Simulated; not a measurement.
This input was run:

```
crystal:
  lattice:
    - [0.0, 4.00175381, 4.00175381]
    - [4.00175381, 0.0, 4.00175381]
    - [4.00175381, 4.00175381, 0.0]
  atoms:
    - { symbol: Re, position: [0.0, 0.0, 0.0], spin: 1.0 }
    - { symbol: Zn, position: [0.5, 0.5, 0.5] }
    - { symbol: Sr, position: [0.25, 0.25, 0.25] }
    - { symbol: Sr, position: [0.75, 0.75, 0.75] }
    - { symbol: O, position: [0.764883861, 0.235116139, 0.235116139] }
    - { symbol: O, position: [0.235116139, 0.764883861, 0.764883861] }
    - { symbol: O, position: [0.235116139, 0.764883861, 0.235116139] }
    - { symbol: O, position: [0.764883861, 0.235116139, 0.764883861] }
    - { symbol: O, position: [0.235116139, 0.235116139, 0.764883861] }
    - { symbol: O, position: [0.764883861, 0.764883861, 0.235116139] }
kpoints:
  mp_grid: { grid: [5, 5, 5], shift: [0, 0, 0] }
  band_path:
    path:
      - [0.0, 0.0, 0.0]
      - [0.5, 0.0, 0.5]
      - [0.625, 0.25, 0.625]
      - [0.375, 0.375, 0.75]
      - [0.0, 0.0, 0.0]
      - [0.5, 0.5, 0.5]
      - [0.5, 0.25, 0.75]
      - [0.5, 0.0, 0.5]
    npoints: 8
magnetization:
  spin_polarized: true
scf:
  occupations: { method: fermi_dirac, width: 0.0194 }
  lower_state_search: "off"
  max_iter: 200
hamiltonian:
  pseudopotentials: { kind: paw }
  xc: r2scan
basis:
  ecutwfc: 500
  fft_grid_basis: typed
output:
  forces: true
  stress: true
  eigenvalues: true
  bader: true
  populations: true
  elf: true
  write_potential: true
  volumetric_format: npy
  dos:
    e_range: [-12, 8]
    de: 0.05
    projected: { site_lists: { O: [O], Re: [Re], Sr: [Sr], Zn: [Zn] } }
checkpoint:
  read: saved_state
```

What Bader charges does it give?

The Bader charges are Re +2.88 e, Sr +1.66 e, Zn +1.41 e and O −1.27 e. Summed over the cell, Sr gives up most (3.3 e) and O takes most (7.6 e). Sr has the largest basins, 16.6 Å³ on average, and Zn the smallest, 8.7 Å³.

The structure was built from a prototype or by substitution, so it need not be a known phase. The atoms aren't at rest in this cell (largest force 1.5 eV/Å), so the relaxed material can differ. Spin-orbit coupling is left out, which matters for Re.

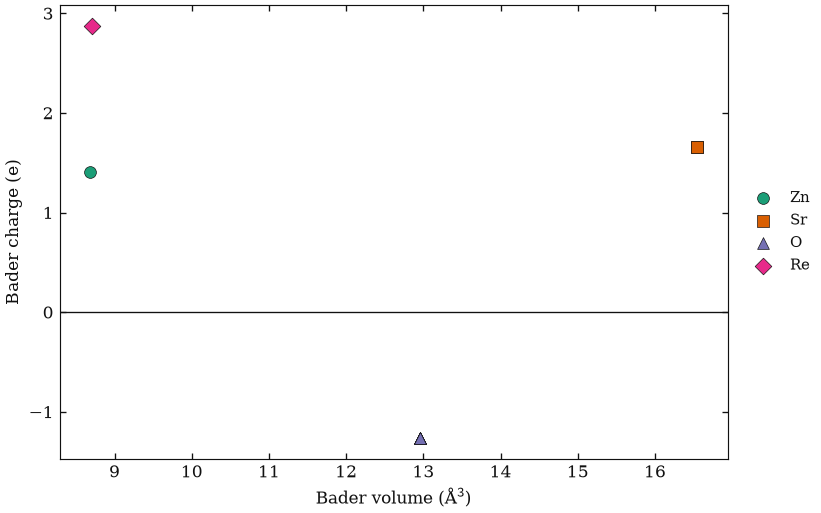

Bader charges of the atoms (positive: electrons lost), against the volumes of their basins.

Simulated data, not a measurement (program: the program).

The run behind this (10 atoms in its input) took 82 s (wall time) on 2 threads (processor not recorded). The program was a development build.
